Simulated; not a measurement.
## Run report: BAs, GW calculation

System: BAs (F-43m, 2 atoms in the cell).
Method: DFT, HSE06, plane waves, PAW, no spin polarisation (unnamed code).

The structure was built on a prototype by a generator. The geometry comes from this level: r2SCAN. It belongs to a series of runs on one base structure; here: G0W0 settings.

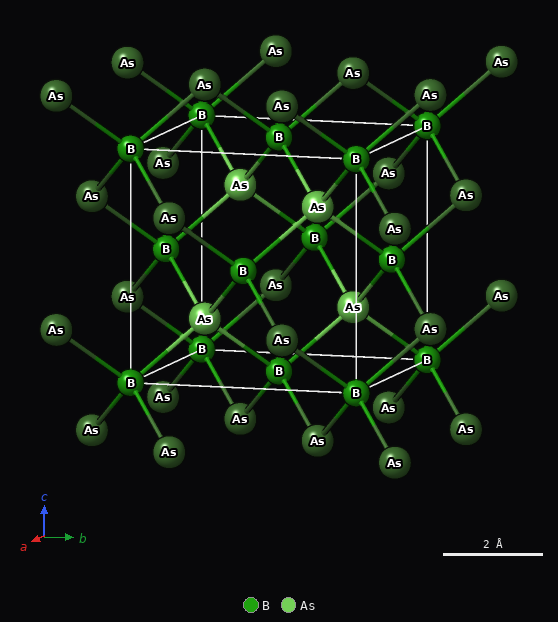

**Figure 1.** The structure (ball-and-stick view of the cell 4 times as large as that of the calculation, set on its symmetry axes, seen slightly off an axis; neighbours outside the cell are drawn fainter). Near neighbours in the crystal (not all of them lie inside the picture): B has 4 As at 2.07 Å; As has 4 B at 2.07 Å.

Key numbers

- outcome: converged
- space group (tolerance 0.01 Å): F-43m (216)
- electrons treated: 18
- free energy: −5013.3227 eV
- Fermi energy: 10.678 eV
- gap on the k-point mesh: 2.11 eV
- quasiparticle gap on the mesh: 1.79 eV
- hardware: 4 threads of Arm Neoverse V1, 112 GiB of memory available, shared host
- wall time: 7 s (CPU time 19 s)
- peak memory: 0.48 GiB

Settings chosen away from the usual ones: G0W0 settings. The GW levels are not extrapolated in basis or mesh.

The input
```yaml
crystal:
  lattice:
    - [0.0, 2.3918676038, 2.3918676038]
    - [2.3918676038, 0.0, 2.3918676038]
    - [2.3918676038, 2.3918676038, 0.0]
  atoms:
    - { symbol: B, position: [0.0, 0.0, 0.0] }
    - { symbol: As, position: [0.25, 0.25, 0.25] }
kpoints:
  mp_grid: { grid: [4, 4, 4] }
hamiltonian:
  xc: hse06
scf:
  occupations: { method: fixed }
gw:
  n_empty_bands: 30
  ecut_chi: 40
  qp_bands: [v1, c1]
  qp_kpoints: band_edges
  screening: { model: contour_deformation }
```

Launch command:
```bash
dft run input.yaml --threads 4 --pin off --max-ram 3686MiB --backend cpu --events-out ev --progress --plain --runs-dir out
```

Log
```
Engine: dft, aarch64-unknown-linux-gnu
Pseudopotentials: kind: paw
Pseudopotential: B, paw, valence charge 3, recommended cutoff 420 eV (normal), B.paw
Pseudopotential: As, paw, valence charge 15, recommended cutoff 420 eV (normal), As.paw
Functional definition: HSE06
  parameter a = 0.25
  parameter omega = 0.11/bohr
  exchange = pbe_x - a*pbe_x_sr(omega) + a*exact_x_sr(omega)
  correlation = pbe_c
davidson cushion auto → on  (no smearing: the cushion is to keep the highest requested band from converging to the state above it; pin scf.eigensolver.cushion to override)
Crystal: 2 atoms, lattice volume = 27.368 Å³
Basis set: ecut = 420 eV, 531 PW (Γ)
Bands: 13, of which v1, the nominal top of the filled ones, is band 9 counted from 1 (8 counted from 0)
Symmetry: 24 space group operations
Space group: F-43m (ITA 216), of the structure as read, at distance tolerance 3.0e-5 Å
k-points: 8 of 64 (time reversal used)
Non-local potential: B, projectors of the file, l = 0: 2, l = 1: 2, l = 2: 1
Non-local potential: As, projectors of the file, l = 0: 2, l = 1: 2, l = 2: 3, l = 3: 1
PAW form: soft (Blöchl's): semilocal exchange-correlation on the pseudo side does not see the compensation charge
PAW frozen core: B, regenerated for the run's functional, and the local potential with it (the file was generated under x = pbe(κ = 0.804, μ = 0.2195149727645171), c = pbe(β = 0.06672455060314922))
PAW frozen core: As, regenerated for the run's functional, and the local potential with it (the file was generated under x = pbe(κ = 0.804, μ = 0.2195149727645171), c = pbe(β = 0.06672455060314922))
PAW one-centre angular grid: B, 110 points (default); XC on 64 Gauss nodes
PAW one-centre angular grid: As, 590 points (default); XC on 64 Gauss nodes
Initial density: superposition of atomic densities (neutral atoms: chi_scale 0, normalization atom), corrected by the library's trained network
Initial wavefunctions: pseudopotential atomic-orbital guess
Functional: x = pbe(κ = 0.804, μ = 0.2195149727645171), c = pbe(β = 0.06672455060314922), warm-up for x = pbe(κ = 0.804, μ = 0.2195149727645171) + 0.25 (exact − pbe) at short range (hse, ω = 0.20786987370883472 Å⁻¹), c = pbe(β = 0.06672455060314922); HSE06 as pw.x's `hse` composes it (authors' and Libxc's form: `xc: wpbeh`)
SCF iter   1: F=—  HF=-5011.923515 eV  |F-HF|=—  |Δ(HF+E_count)|=         —  Δρ=2.46e-3  dr2=1.86e-3  ethr=1.77e-3  ⟨swp⟩=5.4  Hψ=445  notcnv=0
preconditioner: auto → none  [insulator: Δε(μ)=1.445 eV  Ē_g=12.284 eV  n_scr=8 (ndim 8)  ℏωp=20.1 eV  f_vac=0.001]
SCF iter   2: F=—  HF=-5011.923317 eV  |F-HF|=—  |Δ(HF+E_count)|=   1.97e-4  Δρ=1.04e-3  dr2=3.03e-4  ethr=1.03e-5  ⟨swp⟩=3.6  Hψ=280  notcnv=0
SCF iter   3: F=-5011.923333 eV  HF=-5011.923359 eV  |F-HF|=2.69e-5  |Δ(HF+E_count)|=   4.21e-5  Δρ=3.43e-4  dr2=3.71e-5  ethr=1.68e-6  ⟨swp⟩=3.0  Hψ=287  notcnv=0
SCF 1 stopped early in 3 iterations: F = -5011.923333 eV  dr2 = 3.71e-5
  greatest PAW one-centre occupation: 0.999 electrons in one spin orbital (limit 2), on the As atom at site 1 (counted from 0), in its partial waves of l = 2
Initial density: handed on by an earlier stage of this run
Initial wavefunctions: those handed on with the density
Functional: x = pbe(κ = 0.804, μ = 0.2195149727645171) + 0.25 (exact − pbe) at short range (hse, ω = 0.20786987370883472 Å⁻¹), c = pbe(β = 0.06672455060314922); HSE06 as pw.x's `hse` composes it (authors' and Libxc's form: `xc: wpbeh`)
Exchange kernel: α = 0.2500, screened, ω = 0.2079 Å⁻¹, Wigner–Seitz truncation, v(0) = 991.2644 eV·Å³, q-mesh 4×4×4, nearest image of the exchange supercell L = 13.53 Å, pair-density grid 15×15×15, without the augmentation charges, whose exchange is taken in its separable form by FFT convolution over the k-point mesh (sized by the pseudopotential files, 20×20×20 at the most), smooth part of the exact exchange by density-matrix convolution
Frozen-core exchange: fock
SCF iter   1: F=—  HF=-5013.326268 eV  |F-HF|=—  |Δ(HF+E_count)|=         —  Δρ=6.48e-3  dr2=5.96e-3  ethr=2.06e-6  ⟨swp⟩=5.9  Hψ=488  notcnv=0
preconditioner: auto → none  [insulator: Δε(μ)=2.076 eV  Ē_g=13.948 eV  n_scr=8 (ndim 8)  ℏωp=20.1 eV  f_vac=0.002]
SCF iter   2: F=—  HF=-5013.319104 eV  |F-HF|=—  |Δ(HF+E_count)|=   7.16e-3  Δρ=3.01e-3  dr2=1.68e-3  ethr=2.06e-6  ⟨swp⟩=4.0  Hψ=412  notcnv=0
SCF iter   3: F=—  HF=-5013.318781 eV  |F-HF|=—  |Δ(HF+E_count)|=   3.23e-4  Δρ=1.27e-3  dr2=3.59e-4  ethr=2.06e-6  ⟨swp⟩=3.0  Hψ=287  notcnv=0
SCF iter   4: F=—  HF=-5013.322461 eV  |F-HF|=—  |Δ(HF+E_count)|=   3.68e-3  Δρ=7.20e-4  dr2=5.23e-5  ethr=8.38e-7  ⟨swp⟩=4.0  Hψ=366  notcnv=0
iter 5 solved again at ethr=2.38e-9 eV; its pass at ethr=2.83e-7 eV (dr2=4.28e-7 eV) is discarded
SCF iter   5: F=-5013.322423 eV  HF=-5013.322423 eV  |F-HF|=1.39e-7  |Δ(HF+E_count)|=   3.74e-5  Δρ=5.15e-5  dr2=1.85e-6  ethr=2.38e-9  ⟨swp⟩=3.0  Hψ=553  notcnv=0
SCF 2 stopped early in 5 iterations: F = -5013.322423 eV  dr2 = 1.85e-6
hybrid outer 1: dexx = +4.259e-3 eV, tail = 5.08e-5 eV
Exchange kernel: α = 0.2500, screened, ω = 0.2079 Å⁻¹, Wigner–Seitz truncation, v(0) = 991.2644 eV·Å³, q-mesh 4×4×4, nearest image of the exchange supercell L = 13.53 Å, pair-density grid 15×15×15, without the augmentation charges, whose exchange is taken in its separable form by FFT convolution over the k-point mesh (sized by the pseudopotential files, 20×20×20 at the most), smooth part of the exact exchange by density-matrix convolution
Frozen-core exchange: fock
SCF iter   1: F=—  HF=-5013.322664 eV  |F-HF|=—  |Δ(HF+E_count)|=         —  Δρ=1.03e-4  dr2=1.88e-6  ethr=1.41e-6  ⟨swp⟩=2.2  Hψ=242  notcnv=0
preconditioner: auto → none  [insulator: Δε(μ)=2.109 eV  Ē_g=13.955 eV  n_scr=8 (ndim 8)  ℏωp=20.1 eV  f_vac=0.003]
iter 2 solved again at ethr=1.40e-10 eV; its pass at ethr=9.18e-9 eV (dr2=2.51e-8 eV) is discarded
SCF iter   2: F=—  HF=-5013.322664 eV  |F-HF|=—  |Δ(HF+E_count)|=   6.75e-8  Δρ=1.36e-5  dr2=1.05e-7  ethr=1.40e-10  ⟨swp⟩=2.1  Hψ=622  notcnv=0
SCF iter   3: F=-5013.322665 eV  HF=-5013.322665 eV  |F-HF|=2.61e-8  |Δ(HF+E_count)|=   7.44e-7  Δρ=1.56e-5  dr2=4.78e-8  ethr=1.39e-10  ⟨swp⟩=3.9  Hψ=363  notcnv=0
SCF 3 converged in 3 iterations: F = -5013.322665 eV  dr2 = 4.78e-8
```

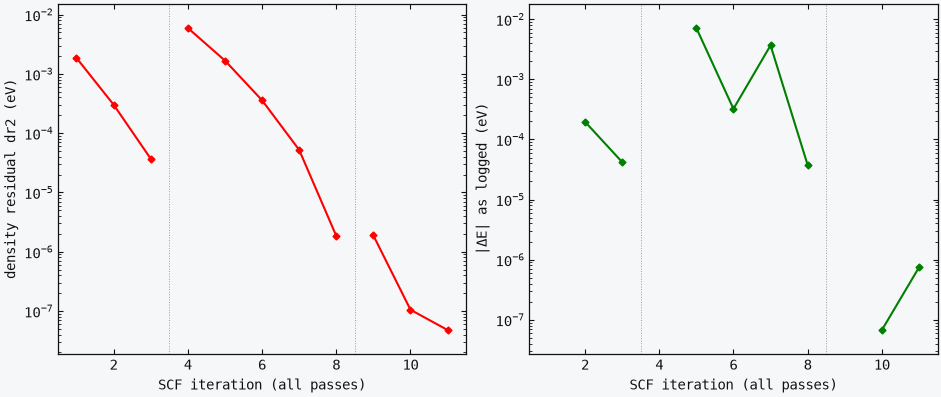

**Figure 2.** Convergence of the self-consistent field: density residual dr2 and size of the energy change against the SCF iteration. The run starts with a semilocal functional; after that each stretch between dotted lines is one SCF of the hybrid functional between two exact rebuilds of the exchange operator by the outer loop. Early passes are stopped at a loose threshold. The passes take 3, 5 and 3 iterations.

```
hybrid outer 2: dexx = +9.399e-7 eV, tail = 1.23e-7 eV, Δε = 2.42e-3 eV (about 2.01e-4 eV left of the loop's levels)
NSCF: frozen V_eff on 8 k-points
Exchange-term sweep: 0 of 8 (spin, k) points
Exchange-term sweep: 1 of 8 (spin, k) points
Exchange-term sweep: 2 of 8 (spin, k) points
Exchange-term sweep: 3 of 8 (spin, k) points
Exchange-term sweep: 4 of 8 (spin, k) points
Exchange-term sweep: 5 of 8 (spin, k) points
Exchange-term sweep: 6 of 8 (spin, k) points
Exchange-term sweep: 7 of 8 (spin, k) points
Exchange-term sweep: 8 of 8 (spin, k) points
G₀W₀ screening: q 1/8
G₀W₀ screening: q 2/8 (q-point 5)
G₀W₀ screening: q 3/8 (q-point 6)
G₀W₀ screening: q 4/8 (q-point 2)
G₀W₀ screening: q 5/8 (q-point 4)
G₀W₀ screening: q 6/8 (q-point 8)
G₀W₀ screening: q 7/8 (q-point 3)
G₀W₀ screening: q 8/8 (q-point 7)
G₀W₀ self-energy: k 1/5
G₀W₀ self-energy: k 2/5
G₀W₀ self-energy: k 3/5
G₀W₀ self-energy: k 4/5
G₀W₀ self-energy: k 5/5
NSCF: frozen V_eff on 1 k-points
hybrid SCF converged: 2 outer / 8 inner (+3 warm-up), last move |dexx| = 9.40e-7 eV, tail = 1.23e-7 eV
Stability not checked: this state was not tested for a lower state beside it, because the functional holds exact exchange (a hybrid, or Hartree-Fock), whose exchange loop this test does not read (fock_operator; see scf.lower_state_search)
Free energy (F): -5013.322665 eV
Frozen-core exchange: fock
Harris-Foulkes:  -5013.322665 eV  (|F-HF|=2.61e-8)
Internal energy: -5013.322665 eV  (E = F + TS)
E sigma→0 (E₀):  -5013.322665 eV
Fermi energy:    10.677863 eV
--- Per-component energies (eV) ---
  E_band       = -257.427410
  E_kinetic    = 151.496103
  E_local      = -1698.031069  (includes V_loc(G=0)·N_el)
  E_nonlocal   = -658.900051
  E_hartree    = 942.905424
  E_xc         = -90.301391
  E_vxc        = -94.683616  (∫ρ·V_xc dr)
  E_exx        = -66.715443  (= α·E_x^exact, valence–valence)
  E_paw        = -1869.658233  (= ΣΔE_a)
  E_vpaw       = 290.310525  (= ΣTr[D̂ρ^β])
  E_aug_tail   = 0.000007  (compensation charges beyond the density's cutoff)
  E_ewald      = -1723.345211
  E_core_change = -0.772800  (= ΣΔE_core)
  E_smearing   = -0.000000  (= −TS)
  E_closure    = -0.000000  (closes the sum)
  Σ components = -5013.322665   (vs F -5013.322665, Δ=-9.09e-13)
--- Band table (eV; the first three rows and the last of 8) ---
  k-point 0: bands = ["-28.5790", "-28.5790", "-28.5790", "-28.5520", "-28.5520", "-6.2062", "10.6779", "10.6779", "10.6779", "14.8165", "14.8165"]
  k-point 1: bands = ["-28.5773", "-28.5754", "-28.5754", "-28.5516", "-28.5516", "-5.1034", "5.3230", "9.4489", "9.4489", "14.6547", "16.2892"]
  k-point 2: bands = ["-28.5756", "-28.5727", "-28.5727", "-28.5500", "-28.5500", "-3.0231", "1.0300", "8.6970", "8.6970", "14.2608", "16.4021"]
  k-point 7: bands = ["-28.5758", "-28.5715", "-28.5634", "-28.5547", "-28.5491", "-1.3445", "1.7354", "4.7497", "5.0688", "16.8748", "17.8389"]
  guard bands above this table: 2 of the run's 13 bands. The solve was not asked for them (output.publish_guard_bands: true or output.eigenvalues: true publishes all)
--- G₀W₀: contour deformation, 6 samples at zero and on the imaginary axis and 2 off it, 64 q-points, 30 empty bands' worth ---
  eigenvalues of the whole cell's RPA ε∞ on this k-mesh (on a slab, of 1 + 4πα/V) = 11.1343, 11.1343, 11.1343; static W/v taken at q = 0 is 0.089812
  gw.qp_kpoints: band_edges: 5 of 8 stored k-points solved, in 1 pass; an edge of the gap read off the rows below is read off those points alone
    valence top: of the k-points left out ik 5 came nearest to being solved in a further pass, in band 9 (counted from 1, as in the quasiparticle table): it holds the edge there only if its correction is more favourable than any solved in that band by at least 2.125 eV; those differ by 0.078 eV
    conduction bottom: of the k-points left out ik 4 came nearest to being solved in a further pass, in band 10 (counted from 1, as in the quasiparticle table): it holds the edge there only if its correction is more favourable than any solved in that band by at least 1.062 eV; those differ by 0.347 eV
    ik  band        ε_KS         Σx   Σc(E_QP)       V_xc       Z   E_QP_lin       E_QP  E_QP is
     0     9     10.6779   -16.8283     1.8757   -15.4130  0.8208    11.1372    11.1382  root
     0    10     14.8165    -8.7343    -3.9216   -13.1432  0.8187    15.3044    15.3039  root
     1     9      9.4489   -16.7647     2.0960   -15.0996  0.8157     9.8787     9.8798  root
     1    10     14.6547    -9.3038    -4.1273   -13.9020  0.8160    15.1275    15.1257  root
     2     9      8.6970   -16.9854     2.3524   -15.0636  0.8112     9.1264     9.1276  root
     2    10     14.2608    -9.5900    -4.0972   -14.1457  0.8177    14.7209    14.7193  root
     3     9      7.7598   -16.6880     2.4589   -14.6119  0.8056     8.1413     8.1425  root
     3    10     13.0709    -8.0385    -3.7864   -12.1273  0.8244    13.3740    13.3734  root
     6     9      6.2322   -16.9902     2.9360   -14.4384  0.7911     6.6149     6.6164  root
     6    10     12.7869    -7.5333    -3.8601   -11.5341  0.8256    12.9276    12.9275  root
```

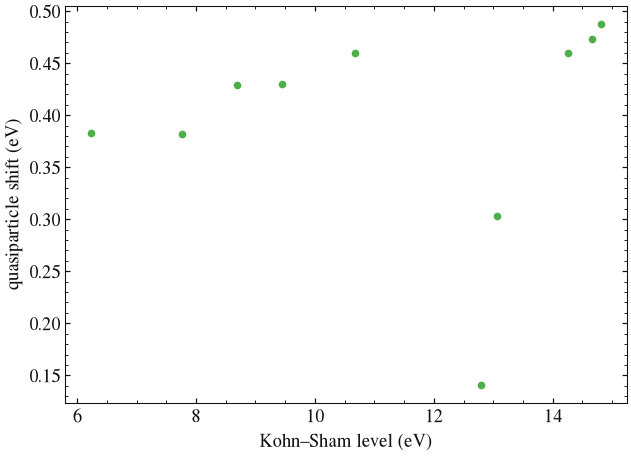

**Figure 3.** Quasiparticle corrections (linearised) against the Kohn–Sham levels, for the bands and k-points computed. On this mesh the gap goes from 2.11 to 1.79 eV.

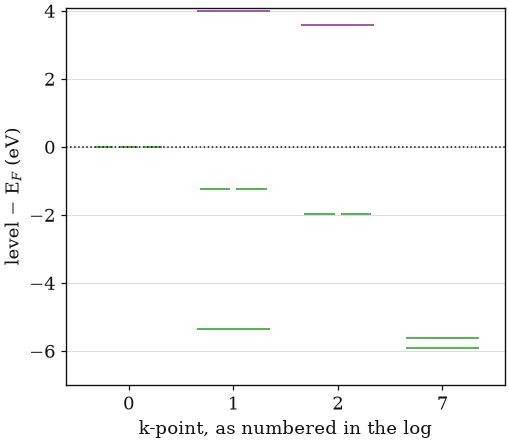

**Figure 4.** Kohn–Sham levels near the Fermi level (dotted) at the few k-points that the log prints; levels within 0.02 eV of each other stand side by side. Among these points the highest filled and lowest empty levels are 3.58 eV apart; the gap on the full mesh, 2.11 eV, has an edge at a point that isn't printed.
